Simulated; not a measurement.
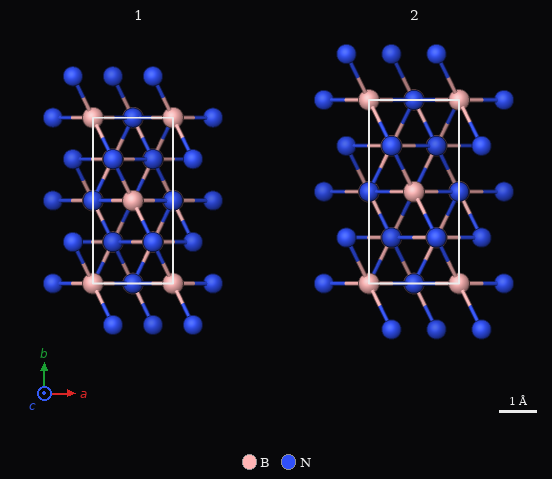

Two geometries of crystalline BN (a generated structure, set up in Fdd2) (coarse preliminary run), drawn at one scale. One is the start of a relaxation, the other its converged end. Style: ball-and-stick. Shown: the conventional cell (4 times the calculation's cell), along the c axis. Lengths and directions refer to the drawn axes.

Computed with DFT PBE, scalar-relativistic, plane waves, PAW. Settings: plane-wave cutoff 420 eV; k-point mesh 8 × 8 × 8; occupations gaussian; smearing width 0.1 eV; no spin polarisation; cell and atoms relaxed; force threshold 0.04 eV/Å; at most 70 steps.

Q: Which geometry has the lower energy?

A: Structure 2 is the relaxed one. The energy falls by 2.628 eV per cell of the calculation in 8 accepted moves (10 points after the start). The largest force component goes from 0.54 to 0.00026 eV/Å. Pressure: 170.64 GPa at the start and 0.04 GPa at the end. At 2 points the geometry stayed and the basis and grid were re-selected for the new cell (energy shift of 0.132 eV per cell of the calculation at most each time). The largest moves relative to the cell, 0.043 Å, are those of B and N atoms. Largest moves by element: N 0.043 Å, B 0.043 Å. Cell: a 2.168 → 2.441 Å (+12.6 %), b 4.493 → 4.974 Å (+10.7 %), c 7.246 → 7.769 Å (+7.2 %). Volume +33.6 %. Among the contacts that change: B–N 1.501 → 1.698 Å, B–N 1.459 → 1.553 Å. Among the angles between lasting bonds that change: N–B–N 96.0° → 103.6°, B–N–B 96.0° → 103.6°, N–B–N 112.3° → 109.3°. The space group stays Fdd2 (No. 43).

Cost: the PBE cell relaxation behind this (4 atoms in its input) needed 33 s on one thread of Arm Neoverse V2, with a peak memory of 0.33 GiB. Command: `dft run input.yaml --threads 1 --pin off --max-ram 2560MiB --backend cpu --events-out ev --progress --plain --runs-dir out`. The host was shared, and the program was a development build.
